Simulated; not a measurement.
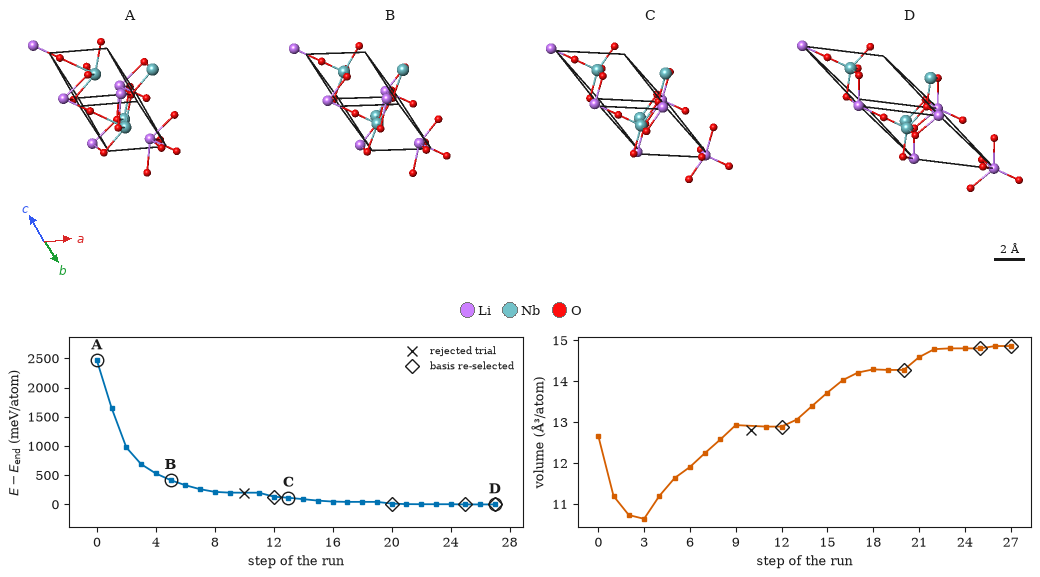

Frames of a relaxation of crystalline LiNbO₃ (a generated structure, set up in I4mm) (coarse preliminary run), marked on the history of the run. A ball-and-stick model of the cell of the calculation, seen from a free direction.

The calculation used DFT PBE, scalar-relativistic, plane waves, PAW. Settings: plane-wave cutoff 420 eV; k-point mesh 6 × 6 × 6; occupations gaussian; smearing width 0.1 eV; collinear spin; cell and atoms relaxed; force threshold 0.04 eV/Å; at most 70 steps.

What happens along the run?

Over 22 accepted moves (27 points after the start) the energy falls by 2465 meV per atom. The largest force component goes from 11 to 0.0061 eV/Å. The pressure goes from −19.51 to 0.06 GPa. The line search rejected the trial step at point 10 of the run, counted from 0. At 4 points the geometry stayed and the basis and grid were re-selected for the new cell (energy shift of 68.0 meV per atom at most each time). The atom that moves furthest relative to the cell is the Li atom (1.84 Å along [1 1 0]). By element the largest moves are Li 1.84 Å, Nb 1.81 Å, O 0.59 Å. The volume changes by +17.3 %, with a = b = c 4.515 → 5.779 Å (+28.0 %), α 121.7° → 141.5°, β 121.7° → 141.5°, γ 87.1° → 55.6°. Near-neighbour distances that change, for instance: Li–Nb 1.870 → 6.579 Å, Nb–O 2.654 → 1.749 Å, Nb–O 2.276 → 1.997 Å, Li–O 2.348 → 2.097 Å. Among the angles between lasting bonds that change: O–Li–O 69.6° → 114.6°, O–Nb–O 75.2° → 107.3°, Li–O–Li 139.1° → 130.8°. The space group stays I4mm (No. 107). The run may lie on a higher electronic state than the lowest, so the end point isn't shown to be the ground-state structure. Cost: 5.8 min on 1 thread of Arm Neoverse V2, with other jobs on the host, peak memory 0.52 GiB. Energy changes below include the shifts from bases selected anew. From step 0 to 5: the Nb atom moves most (0.78 Å), volume −8.1 %, energy −2049 meV per atom. From step 5 to 13: the Li atom moves most (0.71 Å), volume +12.3 %, energy −302 meV per atom. From step 13 to 27: the Li atom moves most (0.38 Å), volume +13.8 %, energy −114 meV per atom.

| step | E − E(0), meV/atom | largest force component, eV/Å | pressure, GPa | volume, Å³/atom | note |
| --- | --- | --- | --- | --- | --- |
| 0 | 0.00 | 10.6591 | -19.51 | 12.667 |  |
| 1 | -814.95 | 11.9684 | -17.41 | 11.197 |  |
| 2 | -1490.34 | 9.9728 | -7.77 | 10.732 |  |
| 3 | -1775.60 | 4.4301 | 12.85 | 10.640 |  |
| 4 | -1935.44 | 2.3971 | 0.90 | 11.200 |  |
| 5 | -2049.16 | 1.2562 | 2.29 | 11.637 |  |
| 6 | -2136.44 | 0.9916 | 1.85 | 11.907 |  |
| 7 | -2204.32 | 0.7357 | 1.87 | 12.252 |  |
| 8 | -2250.24 | 0.3848 | 1.24 | 12.581 |  |
| 9 | -2263.59 | 0.1400 | -1.08 | 12.931 |  |
| 10 | -2264.03 | 0.1458 | 1.70 | 12.806 | rejected |
| 11 | -2264.52 | 0.0291 | -0.01 | 12.894 |  |
| 12 | -2332.51 | 0.0688 | 4.72 | 12.894 | same geometry, new basis |
| 13 | -2351.41 | 0.2044 | 4.15 | 13.067 |  |
| 14 | -2375.17 | 0.1215 | 2.83 | 13.398 |  |
| 15 | -2400.42 | 0.2666 | 2.08 | 13.725 |  |
| 16 | -2416.30 | 0.2745 | 1.13 | 14.028 |  |
| 17 | -2422.04 | 0.0586 | 0.51 | 14.215 |  |
| 18 | -2421.48 | 0.1108 | -0.37 | 14.293 |  |
| 19 | -2421.64 | 0.0259 | 0.00 | 14.279 |  |
| 20 | -2450.99 | 0.0241 | 1.61 | 14.279 | same geometry, new basis |
| 21 | -2460.04 | 0.3603 | 0.85 | 14.590 |  |
| 22 | -2461.76 | 0.1671 | 0.00 | 14.788 |  |
| 23 | -2461.76 | 0.0448 | 0.03 | 14.807 |  |
| 24 | -2461.77 | 0.0031 | 0.00 | 14.807 |  |
| 25 | -2465.16 | 0.0059 | 0.17 | 14.807 | same geometry, new basis |
| 26 | -2465.24 | 0.0062 | 0.05 | 14.864 |  |
| 27 | -2465.43 | 0.0061 | 0.06 | 14.864 | same geometry, new basis |
